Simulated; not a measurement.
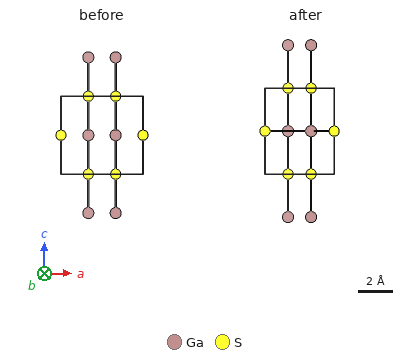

The structure of solid Ga2S3 (a generated structure, set up in P6/mmm) (coarse preliminary run) before (left) and after (right) a relaxation, at one scale.

The picture is a ball-and-stick view of the cell of the calculation, seen along the b axis.

All numbers below come from an electronic-structure code, DFT PBE, scalar-relativistic, plane waves, PAW.

The input:
```yaml
crystal:
  lattice:
    - [5.58555853, 0.0, 0.0]
    - [-2.79277927, 4.83723558, 0.0]
    - [0.0, 0.0, 4.5889161]
  atoms:
    - { symbol: Ga, position: [0.33333333, 0.66666667, 0.5] }
    - { symbol: Ga, position: [0.66666667, 0.33333333, 0.5] }
    - { symbol: S, position: [0.33333333, 0.66666667, 0.0] }
    - { symbol: S, position: [0.66666667, 0.33333333, 0.0] }
    - { symbol: S, position: [0.0, 0.0, 0.5] }
basis:
  ecutwfc: 420
kpoints:
  mp_grid: { grid: [6, 6, 4] }
hamiltonian:
  xc: pbe
scf:
  occupations: { method: gaussian, width: 0.1 }
  lower_state_search: "off"
output:
  forces: true
  stress: true
  eigenvalues: true
relax:
  adjacent_minimum: "off"
  f_tol: 0.04
  max_steps: 70
  cell: { stress_tol: 0.4 }
```

Command:
```bash
dft run input.yaml --threads 1 --pin off --max-ram 2560MiB --backend cpu --events-out ev --progress --plain --runs-dir out
```

Q: What changed between the two?

A: No atom moves by more than 0.005 Å relative to the cell. Cell: a = b 5.586 → 4.710 Å (−15.7 %), c 4.589 → 5.066 Å (+10.4 %). Volume −21.5 %. Near-neighbour distances that change, for instance: Ga1–S5 3.225 → 2.719 Å, S3–S4 3.225 → 2.719 Å, Ga1–S3 2.294 → 2.533 Å. The space group stays P6/mmm (No. 191). After 8 accepted moves (10 points after the start) the energy has fallen by 290 meV per atom. All forces vanish by symmetry, so only the cell relaxes. The pressure goes from −3.00 to 0.05 GPa. The line search rejected the trial step at point 8 of the run, counted from 0. At 1 point the geometry stayed and the basis and grid were re-selected for the new cell (energy shift of 0.3 meV per atom at most each time). The run took 110 s on 1 thread of Intel(R) Xeon(R) Processor @ 2.50GHz (Skylake/Cascade Lake) (shared host), peak memory 0.42 GiB.
